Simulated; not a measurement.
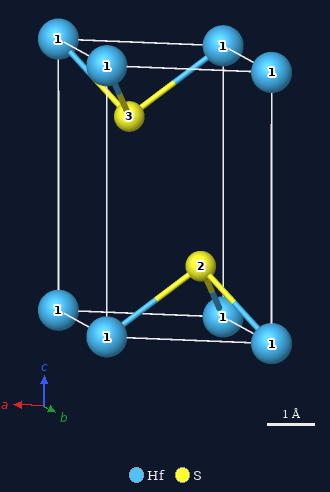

*The input geometry (ball-and-stick view of the cell of the calculation, seen at an oblique angle; atoms are numbered from 1 in the order of the input).*

HfS$_{2}$: band-structure calculation

System: HfS$_{2}$ (3 atoms in the cell).
Method: DFT, r2SCAN, plane waves, PAW, no spin polarisation.

The structure was built on a prototype by a generator. The geometry comes from this level: r2scan-rvv10 (a point of a series of strains). It belongs to a series of runs on one base structure; here: shear_xy strain -1.1%. Figures and captions count atoms from 1; the log counts them from 0 in places.

## Input file
```yaml
crystal:
  lattice:
    - [3.6302959563, -0.0190590538, 0.0]
    - [-1.8316536029, 3.1534580483, 0.0]
    - [0.0, 0.0, 5.8783581538]
  atoms:
    - { symbol: Hf, position: [0.0, 0.0, 0.0] }
    - { symbol: S, position: [0.3320751821, 0.6666443128, 0.2446295113] }
    - { symbol: S, position: [0.6679248179, 0.3333556872, 0.7553704887] }
kpoints:
  mp_grid: { grid: [12, 12, 4] }
  band_path:
    path:
      - [0.0, 0.0, 0.0]
      - [0.5, 0.0, 0.0]
      - [0.3333333333, 0.3333333333, 0.0]
      - [0.0, 0.0, 0.5]
      - [0.5, 0.0, 0.5]
      - [0.3333333333, 0.3333333333, 0.5]
      - [0.0, 0.0833333333, 0.0]
      - [0.0, 0.25, 0.25]
    npoints: 1
hamiltonian:
  xc: r2scan
scf:
  occupations: { method: fixed }
  n_extra_bands: 4
output:
  forces: true
  stress: true
  eigenvalues: true
```

Hardware: 4 threads of an Arm (aarch64) CPU, shared host.

## Output
```
scf.n_extra_bands = 4 over 19 filled bands (N_el = 38.0): the run solves 23 bands
Engine: dft, aarch64-unknown-linux-gnu
Pseudopotentials: kind: paw
Pseudopotential: Hf, paw, valence charge 26, recommended cutoff 500 eV (meta_gga), Hf.paw
Pseudopotential: S, paw, valence charge 6, recommended cutoff 500 eV (meta_gga), S.paw
Functional definition: r2SCAN
  parameter k0 = 0.174
  parameter k1 = 0.065
  parameter a1 = 4.9479
  exchange = r2scan_x(k0 = k0, k1 = k1, a1 = a1)
  correlation = r2scan_c
Crystal: 3 atoms, lattice volume = 67.090 Å³
Basis set: ecut = 500 eV, 1737 PW (Γ), exchange–correlation on 108×108×180 points (64 copies of the dense FFT grid, shifted against one another)
Bands: 23, of which v1, the nominal top of the filled ones, is band 19 counted from 1 (18 counted from 0)
Symmetry: 2 space group operations
Space group: P-1 (ITA 2), of the structure as read, at distance tolerance 4.1e-5 Å
k-points: 292 of 576
Non-local potential: Hf, projectors of the file, l = 0: 3, l = 1: 2, l = 2: 2, l = 3: 3
Non-local potential: S, projectors of the file, l = 0: 2, l = 1: 2, l = 2: 2
PAW form: soft (Blöchl's): semilocal exchange-correlation on the pseudo side does not see the compensation charge
PAW frozen core: Hf, regenerated for the run's functional (the file was generated under x = pbe(κ = 0.804, μ = 0.2195149727645171), c = pbe(β = 0.06672455060314922))
PAW frozen core: S, regenerated for the run's functional (the file was generated under x = pbe(κ = 0.804, μ = 0.2195149727645171), c = pbe(β = 0.06672455060314922))
PAW one-centre angular grid: Hf, 974 points (default); XC on 160 Gauss nodes
PAW one-centre angular grid: S, 302 points (default); XC on 160 Gauss nodes
Initial density: superposition of atomic densities (neutral atoms: chi_scale 0, normalization atom), corrected by the library's trained network
Initial wavefunctions: pseudopotential atomic-orbital guess
Functional: x = r2scan, c = r2scan; τ floored in thin density (d = 2e-4 eV/Å³)
SCF iter   1: F=—  HF=-17550.078748 eV  |F-HF|=—  |Δ(HF+E_count)|=         —  Δρ=6.49e-3  dr2=2.17e-2  dr2_τ=6.19e-2  ethr=1.77e-3  ⟨swp⟩=5.0  Hψ=25864  notcnv=0  defer=560
preconditioner: auto → Resta (q_TF=auto, 2.482 Å⁻¹)  ε∞=5.0  [insulator: Δε(μ)=1.318 eV  Ē_g=12.475 eV  n_scr=22 (ndim 8)  ℏωp=24.8 eV  f_vac=0.072  ε∞_Penn≈5.0]
SCF iter   2: F=—  HF=-17550.095787 eV  |F-HF|=—  |Δ(HF+E_count)|=   1.70e-2  Δρ=3.57e-3  dr2=1.16e-2  dr2_τ=8.16e-4  ethr=5.72e-5  ⟨swp⟩=2.0  Hψ=15187  notcnv=0  defer=581
SCF iter   3: F=—  HF=-17550.094508 eV  |F-HF|=—  |Δ(HF+E_count)|=   1.28e-3  Δρ=2.31e-3  dr2=3.28e-3  dr2_τ=2.16e-4  ethr=3.05e-5  ⟨swp⟩=2.0  Hψ=11108  notcnv=0  defer=584
SCF iter   4: F=—  HF=-17550.094866 eV  |F-HF|=—  |Δ(HF+E_count)|=   3.58e-4  Δρ=9.71e-4  dr2=8.78e-4  dr2_τ=1.98e-5  ethr=8.63e-6  ⟨swp⟩=2.0  Hψ=7300  notcnv=0  defer=584
SCF iter   5: F=—  HF=-17550.094839 eV  |F-HF|=—  |Δ(HF+E_count)|=   2.70e-5  Δρ=1.75e-4  dr2=2.74e-5  dr2_τ=1.41e-6  ethr=2.31e-6  ⟨swp⟩=2.0  Hψ=8845  notcnv=0  defer=584
SCF iter   6: F=—  HF=-17550.094846 eV  |F-HF|=—  |Δ(HF+E_count)|=   7.85e-6  Δρ=4.63e-5  dr2=3.28e-6  dr2_τ=1.94e-7  ethr=7.21e-8  ⟨swp⟩=2.0  Hψ=11002  notcnv=0
SCF iter   7: F=—  HF=-17550.094846 eV  |F-HF|=—  |Δ(HF+E_count)|=   4.94e-8  Δρ=1.22e-5  dr2=2.06e-7  dr2_τ=3.63e-9  ethr=8.62e-9  ⟨swp⟩=2.2  Hψ=8881  notcnv=0
SCF iter   8: F=-17550.094846 eV  HF=-17550.094846 eV  |F-HF|=8.51e-10  |Δ(HF+E_count)|=   7.45e-9  Δρ=1.98e-6  dr2=4.14e-9  dr2_τ=5.86e-10  ethr=2.63e-10  ⟨swp⟩=6.6  Hψ=28681  notcnv=0
SCF 1 converged in 8 iterations: F = -17550.094846 eV  dr2 = 4.14e-9
  greatest PAW one-centre occupation: 0.998 electrons in one spin orbital (limit 2), on the Hf atom at site 0 (counted from 0), in its partial waves of l = 3
NSCF: frozen V_eff on 8 k-points
SCF converged after 8 iterations
Free energy (F): -17550.094846 eV
Harris-Foulkes:  -17550.094846 eV  (|F-HF|=8.51e-10)
Internal energy: -17550.094846 eV  (E = F + TS)
E sigma→0 (E₀):  -17550.094846 eV
Fermi energy:    8.835205 eV
--- Per-component energies (eV) ---
  E_band       = -234.837424
  E_kinetic    = 634.435789
  E_local      = -8202.176381  (includes V_loc(G=0)·N_el)
  E_nonlocal   = -1191.577512
  E_hartree    = 3784.979061
  E_xc         = -467.070114
  E_vxc        = -482.141616  (∫ρ·V_xc dr)
  E_paw        = -8170.107750  (= ΣΔE_a)
  E_vpaw       = 1413.592517  (= ΣTr[D̂ρ^β])
  E_aug_tail   = 0.000001  (compensation charges beyond the density's cutoff)
  E_vtau       = 23.075016  (kinetic-family band-sum trace: ∫τ·v_τ [+ j·A + Jᵃ·Aᵃ] dr)
  E_ewald      = -3938.679929
  E_core_change = 0.101988  (= ΣΔE_core)
  E_smearing   = -0.000000  (= −TS)
  E_closure    = -0.000000  (closes the sum)
  Σ components = -17550.094846   (vs F -17550.094846, Δ=0.00e0)
--- Forces (eV/Å), atoms counted from 1 ---
  atom   1  Hf     0.00000000     0.00000000     0.00000000
  atom   2  S      0.00035374    -0.00002383    -0.03657554
  atom   3  S     -0.00035374     0.00002383     0.03657554
  max |Σ_I F_I| component: 0.00e0 eV/Å
--- Stress (GPa, compression-positive) ---
        0.970178       0.650804      -0.028645
        0.650804       0.981616      -0.000750
       -0.028645      -0.000750       0.964947
  P = ⅓ Tr σ = 0.9722 GPa (9.722 kbar)
--- Band table (eV; the first three rows and the last of 292) ---
  k-point 0: bands = ["-54.9745", "-22.9884", "-22.8754", "-22.8729", "-4.9090", "-3.6730", "-3.3960", "-3.3869", "-3.3858", "-3.3723", "-3.3719", "-3.3588", "-2.8322", "3.9260", "5.8151", "5.8820", "8.6488", "8.7127", "8.8171", "11.0244", "11.1126", "11.7787", "14.5236"]
  k-point 1: bands = ["-54.9745", "-22.9885", "-22.8754", "-22.8729", "-4.8039", "-3.7322", "-3.3960", "-3.3869", "-3.3858", "-3.3723", "-3.3719", "-3.3588", "-2.9632", "4.4006", "5.8354", "5.9028", "7.9419", "8.5817", "8.6433", "11.0019", "11.0913", "11.9906", "14.7331"]
  k-point 2: bands = ["-54.9745", "-22.9886", "-22.8754", "-22.8729", "-4.6686", "-3.8310", "-3.3960", "-3.3869", "-3.3858", "-3.3723", "-3.3719", "-3.3588", "-3.0802", "5.1185", "5.8562", "5.9243", "6.9378", "8.5155", "8.5749", "10.9789", "11.0694", "12.0941", "14.9647"]
  k-point 291: bands = ["-54.9678", "-23.0726", "-22.9479", "-22.9163", "-3.6886", "-3.6197", "-3.3859", "-3.3847", "-3.3835", "-3.3738", "-3.3707", "-3.3689", "-2.8252", "3.6904", "5.1707", "6.0624", "6.3724", "7.6761", "7.8540", "10.1620", "13.1442", "13.2998", "15.0051"]
```

## File bands.tsv
```
# k_distance	band_0	band_1	band_2	band_3	band_4	band_5	band_6	band_7	band_8	band_9	band_10	band_11	band_12	band_13	band_14	band_15	band_16	band_17	band_18	band_19	band_20	band_21	band_22
# fermi_ev = 8.835205
# lock_threshold_ev = 1e-6
# [0, 0, 0] at k_distance = 0.000000
# [0.5, 0, 0] at k_distance = 1.003831
# [0.3333333333, 0.3333333333, 0] at k_distance = 1.578147
# [0, 0, 0.5] at k_distance = 2.854544
# [0.5, 0, 0.5] at k_distance = 3.858376
# [0.3333333333, 0.3333333333, 0.5] at k_distance = 4.432692
# [0, 0.0833333333, 0] at k_distance = 5.582494
# [0, 0.25, 0.25] at k_distance = 6.009530
# levels_relative_to = fermi_ev
# free_energy_ev = -17550.094846
# largest_residual_norms_ev = 1.414e-3 2.295e-4 3.103e-4 3.067e-4 1.152e-3 9.314e-4 1.373e-3 1.181e-3 1.245e-3 1.625e-3 1.497e-3 1.450e-3 1.245e-3 1.718e-3 1.684e-3 1.812e-3 1.715e-3 2.009e-3 1.740e-3 8.270e-4 9.356e-4 8.354e-4 2.281e-3
0.000000	-63.809683	-31.823603	-31.710655	-31.708098	-13.744250	-12.508167	-12.231225	-12.222061	-12.220964	-12.207543	-12.207088	-12.194015	-11.667371	-4.909230	-3.020070	-2.953215	-0.186407	-0.122525	-0.018111	2.189146	2.277419	2.943448	5.688414
1.003831	-63.802540	-31.912499	-31.780760	-31.757365	-12.482126	-12.427645	-12.221880	-12.220630	-12.219772	-12.211527	-12.203257	-12.201636	-11.716487	-5.008529	-3.012997	-2.697554	-2.613947	-2.039237	-1.513996	1.482886	4.354768	4.462819	6.683816
1.578147	-63.801897	-31.850123	-31.845847	-31.776965	-12.426459	-12.423212	-12.221102	-12.219762	-12.216145	-12.214793	-12.204403	-11.910715	-11.890282	-4.172092	-3.690213	-3.681689	-2.295059	-2.234252	-1.778560	2.871443	3.985283	4.047857	5.936768
2.854544	-63.809682	-31.823852	-31.710647	-31.708090	-13.503816	-12.666198	-12.231250	-12.222101	-12.221007	-12.207509	-12.207058	-12.194015	-11.915402	-3.716674	-2.978989	-2.910862	-1.897376	-0.319725	-0.260275	2.143694	2.234215	3.258856	6.129492
3.858376	-63.802540	-31.912457	-31.780880	-31.757357	-12.510046	-12.451580	-12.221450	-12.220660	-12.219765	-12.211434	-12.203260	-12.201640	-11.634513	-5.126794	-3.651285	-2.860579	-2.470118	-1.251160	-0.955844	1.357593	4.341567	4.503760	6.113587
4.432692	-63.801897	-31.850094	-31.845817	-31.777077	-12.424921	-12.424889	-12.221075	-12.219802	-12.215980	-12.214694	-12.204411	-11.909989	-11.894879	-3.878263	-3.875384	-3.849291	-2.335907	-1.942788	-1.908106	3.081486	3.659248	3.695275	6.513564
5.582494	-63.809219	-31.820859	-31.723159	-31.712356	-13.663358	-12.502686	-12.230518	-12.220602	-12.218212	-12.208259	-12.207379	-12.195617	-11.687651	-4.805873	-3.086708	-2.938063	-0.672212	-0.356649	-0.001849	2.269859	2.485288	3.053748	5.404668
6.009530	-63.806221	-31.812391	-31.801543	-31.731937	-13.054623	-12.497034	-12.226011	-12.215119	-12.213081	-12.209763	-12.204469	-12.176620	-11.866842	-4.237974	-3.323886	-2.770656	-2.701186	-1.026031	-0.410428	1.830438	3.525255	4.148698	5.348215
```

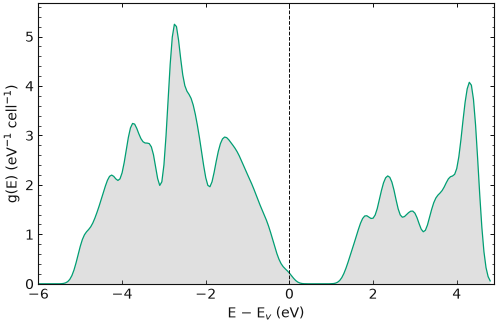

*Density of states (the curve is built from the levels of the k mesh with Gaussians 0.3 eV wide, which also blur the band edges), with energies from the valence-band top.*

There is a gap of 1.33 eV on the k-point mesh. Small ripples come from the finite k-point mesh.

## Results in brief

| quantity | value |
| --- | --- |
| outcome | converged |
| space group (tolerance 0.01 Å) | P-1 (2) |
| electrons treated | 38 |
| free energy | −17550.0948 eV |
| Fermi energy | 8.835 eV |
| gap on the k-point mesh | 1.33 eV |
| pressure | 0.97 GPa |
| largest force (length of the vector) | 0.037 eV/Å |
| wall time | 18 s (CPU time 70 s) |
| peak memory | 0.81 GiB |

## Remarks

Spin–orbit coupling is left out, which matters for Hf.
